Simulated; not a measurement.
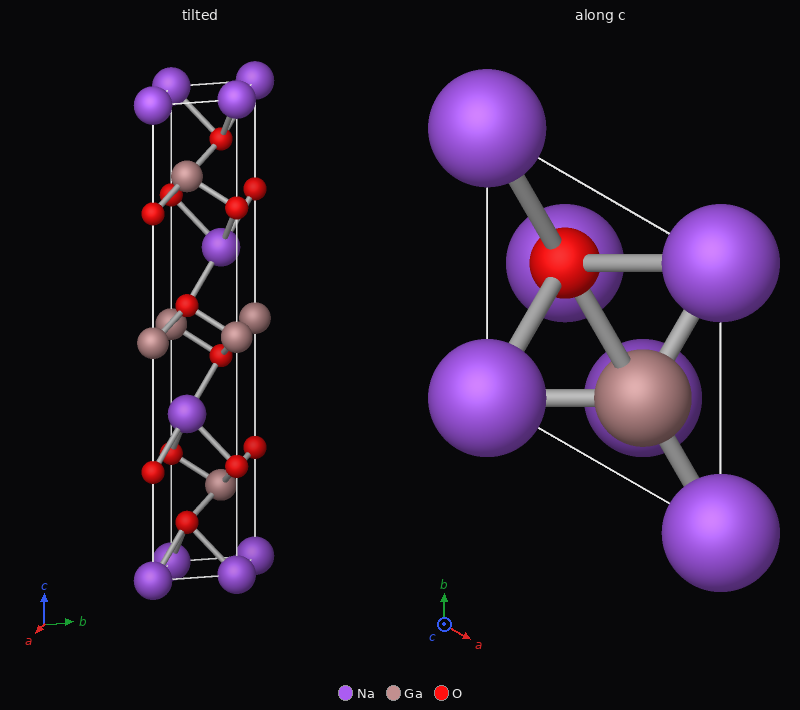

Ball-and-stick representation of a periodic structure, projected slightly off an axis and along the c axis. Thin lines show the conventional unit cell, with boundary atoms drawn in all their periodic places. Cell: a = 2.97 Å, b = 2.97 Å, c = 16.46 Å, α = 90.00°, β = 90.00°, γ = 120.00°.

The model is a generated cell, made by putting these elements into a known structure type (the compound may or may not exist in this form); its atoms and cell weren't optimised. It went into a calculation with the program.

### Explain the picture.

The stoichiometry is NaGaO₂. The atoms follow space group R-3m (No. 166); the Bravais lattice is rhombohedral (trigonal R). Cell content: 3 Na, 3 Ga, 6 O, that is 3 formula units. Around each Na lie six O at about 2.4 Å. The coordination shell of Ga holds six O in a distorted octahedral arrangement at about 2.0 Å. Each O has three Na and three Ga in a distorted octahedral arrangement (about 2.4 Å to Na, 2.0 Å to Ga). With all bonds counted the structure is a three-dimensional framework. Leaving out the bonds to Na, what remains is GaO2 layers parallel to (001).

Setup: DFT, PAW plane waves, r2SCAN; plane-wave cutoff 500 eV, k-points about 0.25 Å⁻¹ apart, Methfessel-Paxton smearing of 0.075 eV, no spin polarisation.

### Does it come out as a metal, or with a gap?

An insulator at this level, with a gap of 3.85 eV on the k-mesh.

### List the Bader charges.

Na +0.86 e; Ga +1.97 e; O -1.41 e.

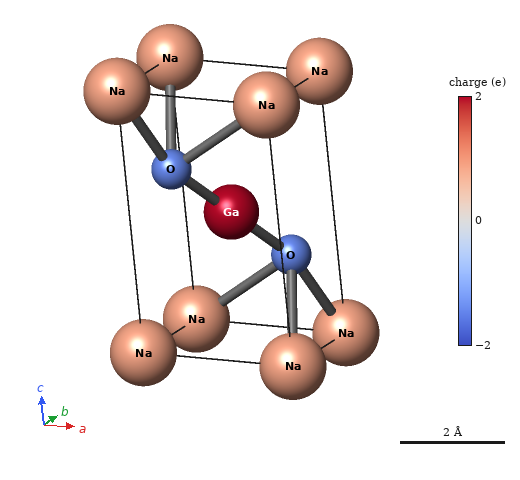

The atoms coloured by those charges. The run's cell of 4 atoms is drawn, so axes and origin can differ from the first picture.

### Are forces and stress small enough to call this relaxed?

No. The largest force is 1.15 eV/Å, on O. The pressure is 1.2 GPa. The stress isn't hydrostatic: its largest component is 2.5 GPa in size.

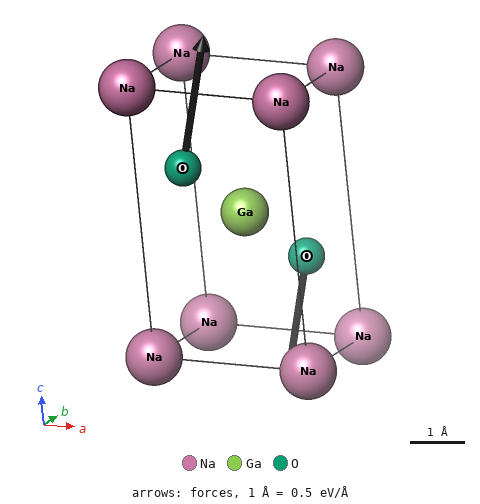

The forces as arrows. The run's cell of 4 atoms is drawn, so axes and origin can differ from the first picture.

The run behind this (4 atoms in its input) took 27 s on one thread (processor not recorded). The program was a development build.
